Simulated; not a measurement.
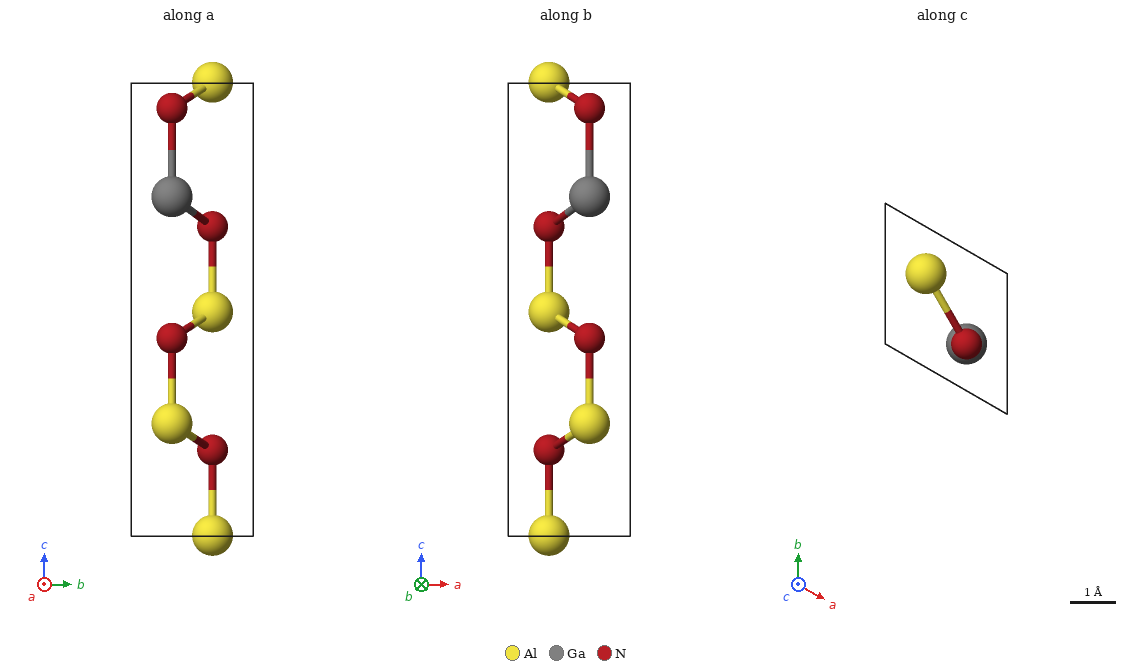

The crystal in a ball-and-stick representation, seen along the a axis, along the b axis and along the c axis. The frame is the conventional unit cell; atoms at its boundary are shown with their periodic copies.

Lattice parameters: a = 3.1251 Å, b = 3.1251 Å, c = 10.0734 Å, α = 90.000°, β = 90.000°, γ = 120.000°.

Transcribe the picture into a CIF in P1 with every atom of the cell, with free fractional coordinates to two decimals.

Answer.
```cif
data_structure
_symmetry_space_group_name_H-M 'P 1'
_symmetry_Int_Tables_number 1
_cell_length_a 3.1251
_cell_length_b 3.1251
_cell_length_c 10.0734
_cell_angle_alpha 90.000
_cell_angle_beta 90.000
_cell_angle_gamma 120.000
_cell_volume 85.20
loop_
_atom_site_label
_atom_site_type_symbol
_atom_site_fract_x
_atom_site_fract_y
_atom_site_fract_z
_atom_site_occupancy
Al1 Al 0.3333 0.6667 0.00 1
Al2 Al 0.3333 0.6667 0.50 1
Al3 Al 0.6667 0.3333 0.25 1
Ga1 Ga 0.6667 0.3333 0.75 1
N1 N 0.3333 0.6667 0.19 1
N2 N 0.3333 0.6667 0.68 1
N3 N 0.6667 0.3333 0.44 1
N4 N 0.6667 0.3333 0.94 1
```

The initial geometry was a structure type filled with these elements by a generator (whether the compound takes this form wasn't checked). Earlier steps of the study, as a rule a relaxation of our own, may have changed the cell and positions, so they can lie some per cent off the listed ones. It was run through an electronic-structure code as a DFT input.
